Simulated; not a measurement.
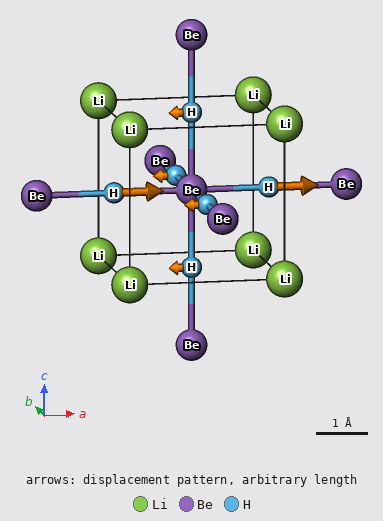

One vibrational mode of solid LiBeH$_{3}$ (a generated structure) at a fixed volume at the zone centre. The orange arrows give the relative displacements of the atoms. A ball-and-stick model of the cell of the calculation, seen slightly off an axis. Only the shorter bonds are drawn.

These are results of DFT PBE+D3(BJ), scalar-relativistic, plane waves, PAW, not measurements. (plane-wave cutoff 420 eV; k-point mesh 10 × 10 × 10; occupations fixed; no spin polarisation)

Frequencies are those without the non-analytic (LO–TO) term.

> What mode is this, and where does it lie in the spectrum?

This is the T₁u mode (triply degenerate; one member of the set is drawn) at 1489 cm⁻¹, the highest optical level, infrared-active by symmetry. The Li and Be atoms hardly move; all motion is along a; it stretches the shortest Be–H bonds (1.56 Å); the kinetic energy is shared as H 99 %, Be 1 %. Its infrared intensity is 120 (D/Å)²/amu for the set.

The PBE+D3(BJ) phonon run behind this took 44 s of wall time on 2 threads of AMD EPYC (Zen 3), with a peak memory of 0.62 GiB. Command: `dft run input.yaml --threads 2 --pin off --max-ram 5120MiB --backend cpu --events-out ev --progress --plain --runs-dir out`. The host was shared, so the time is rough. The program was a development build.
